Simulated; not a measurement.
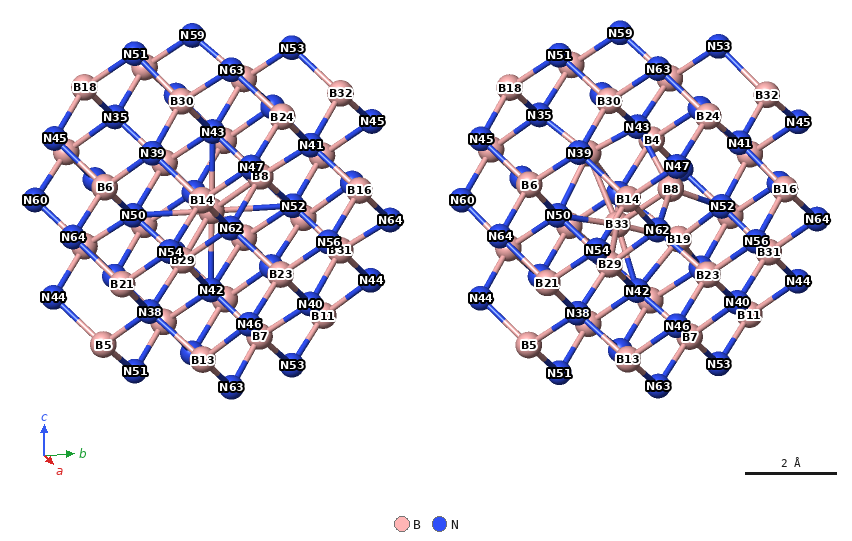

Two geometries of a defect cell of composition B33N32 (cell charge +1), drawn at one scale. One is the start of a relaxation, the other its converged end. A ball-and-stick model of the atoms within 4.2 Å of the atom that moves most (axes of the cell of the calculation (origin shifted)), seen slightly off an axis.

Method: DFT, PBEsol, PAW, plane waves. (plane-wave cutoff 420 eV; k-point mesh 1 × 1 × 1; mesh shifted by (0.25, 0.25, 0.25); no spin polarisation; atoms relaxed in a fixed cell; force threshold 0.03 eV/Å; at most 80 steps)

Which geometry has the lower energy?

Answer. The right one is the relaxed one. Over 9 geometry steps the energy falls by 6.299 eV per cell of the calculation. The largest force component goes from 3.9 to 0.013 eV/Å. The largest move is that of a B atom, 0.65 Å along [−1 −1 −1]. By element the largest moves are B 0.65 Å, N 0.11 Å. The cell doesn't change. Near-neighbour distances that change, for instance: B–N 1.559 → 2.186 Å, B–N 1.804 → 2.346 Å, B–N 1.843 → 2.346 Å, B–B 2.591 → 2.216 Å. Near contacts open, among them: B–N (1.56 → 2.19 Å). Bond angles that change, for instance: B–B–N 177.0° → 145.9°, B–B–N 175.8° → 145.9°, B–B–N 71.4° → 94.4°. Cost: 31 s on 7 threads of Arm Neoverse-V2, peak memory 0.86 GiB.

Limits of the set-up: the periodic images lie only 7.2 Å apart, so the values are limited by the cell's size; the cell is charged, on a uniform background, and energies carry no finite-size correction.
